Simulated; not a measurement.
Consider Zr$_{8}$TeO$_{15}$ (cell with a defect).

```
Zr Te O
1.0
    -0.84776    5.20230    5.25516
     4.30094    0.00000    5.25516
     5.14870    5.20230    0.00000
Zr Te O
8 1 15
Direct
  0.97746 0.22963 0.05236
  0.50227 0.65420 0.61873
  0.05835 0.22581 0.49089
  0.55035 0.75413 0.98425
  0.52570 0.30487 0.43845
  0.99375 0.79604 0.94474
  0.40885 0.30649 0.99484
  0.95204 0.75702 0.51668
  0.50059 0.01065 0.32303
  0.90359 0.58871 0.86145
  0.86153 0.15257 0.39798
  0.33268 0.67429 0.91725
  0.08717 0.42152 0.14592
  0.61225 0.89433 0.66047
  0.63488 0.37663 0.07043
  0.13757 0.84253 0.60399
  0.28970 0.03806 0.04377
  0.81007 0.50772 0.56485
  0.04236 0.12534 0.80200
  0.56669 0.61228 0.30219
  0.20195 0.46853 0.44068
  0.69421 0.00000 0.91967
  0.40306 0.37870 0.70692
  0.95293 0.87994 0.19847
```

Computed pressure about 19 GPa in this cell.

These are results of DFT, r2SCAN, plane-wave PAW, default files, scalar-relativistic, not measurements.

What can the converged valence pseudo-density and electron localisation function tell about the bonding?

Zr–O (1.95 Å): ρ at the midpoint is about 0.96 e/Å³; the ELF peaks at about 0.80 in the valence shell of O, 0.6 Å from its nucleus, and drops to about 0.25 between the two atoms; no localised pair shows between them.
Zr–Te (2.42 Å): ρ at the midpoint is about 0.75 e/Å³; the ELF is about 0.60 at the midpoint.
Zr–Zr (2.79 Å): the density is about 0.23 e/Å³ at the midpoint; the ELF is about 0.10 at the midpoint; no localised pair shows between them.

Metal or insulator at this level of theory?

It is gapped, with a Kohn–Sham gap of 2.1 eV at the computed k-points, an upper bound to the gap of this method.

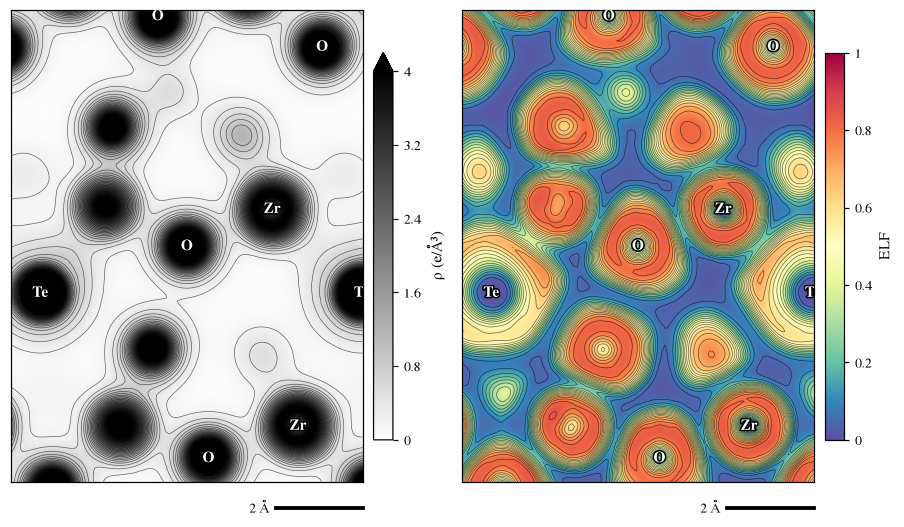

Computed valence pseudo-density and electron localisation function on the (011̄) plane of the calculation cell, in this order. Atoms just off the plane (Zr, 0.4 Å away and O, 0.3 Å away) can leave unmarked features too.

In a PAW calculation such maps are meaningful between the atoms, not at the nuclei.

The run behind this (24 atoms in its input) took 3.8 min of wall time on one thread of Arm Neoverse V1. Command: `dft run input.yaml --threads 1 --pin off --max-ram 3072MiB --backend cpu --events-out ev --progress --plain --runs-dir out`. The host was shared, so the time is rough. The program was a development build.
